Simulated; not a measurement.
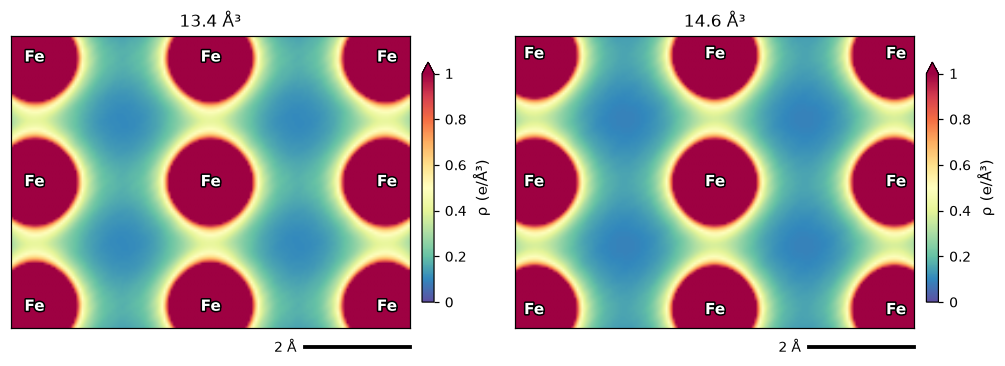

Fe. The valence electron density of cells scaled evenly to different volumes (given per atom above each panel), on the (011̄) plane of each (indices in the axes of the cell below), at one length scale and on one colour scale.

A generated structure, not necessarily the stable one; spin-polarised.

All numbers below come from DFT, BLYP, plane waves (420 eV) with PAW, scalar-relativistic.

The density is the valence pseudo-density of a PAW calculation; it isn't the true density close to the nuclei.

The largest cell:

```cif
data_structure
_symmetry_space_group_name_H-M 'P 1'
_symmetry_Int_Tables_number 1
_cell_length_a 3.4530
_cell_length_b 3.4530
_cell_length_c 3.4530
_cell_angle_alpha 60.000
_cell_angle_beta 60.000
_cell_angle_gamma 60.000
_cell_volume 29.11
loop_
_atom_site_label
_atom_site_type_symbol
_atom_site_fract_x
_atom_site_fract_y
_atom_site_fract_z
_atom_site_occupancy
Fe1 Fe 0.00000 0.00000 0.00000 1
Fe2 Fe 0.50000 0.50000 0.50000 1
```

| volume (Å³/atom) | Fe–Fe contact in the plane (Å) | ρ at its midpoint (e/Å³) | pressure (GPa) | largest moment (μB) | 
| --- | --- | --- | --- | --- |
| 13.44 | 2.377 | 0.415 | 3.4 | 2.00 | 
| 14.00 | 2.410 | ? | ? | ? | 
| 14.56 | 2.442 | 0.377 | −2.9 | 2.28 | 

> What values belong in the row with question marks?

Over the known rows ln ρ falls by 1.48 per Å of Fe–Fe distance (the line through the two), which gives 0.395 e/Å³ at 2.410 Å; the calculation gives 0.396 e/Å³. For the pressure, a straight line in volume between the neighbouring rows gives 0.2 GPa; the calculation gives 0.2. For the largest moment, a straight line in volume between the neighbouring rows gives 2.14 μB; the calculation gives 2.16.

Time and hardware: 3 timed runs behind this (BLYP equation of state; inputs of 2 atoms) needed 3.1 to 3.6 s of wall time each, on 2 threads (processor not recorded). The program was a development build.
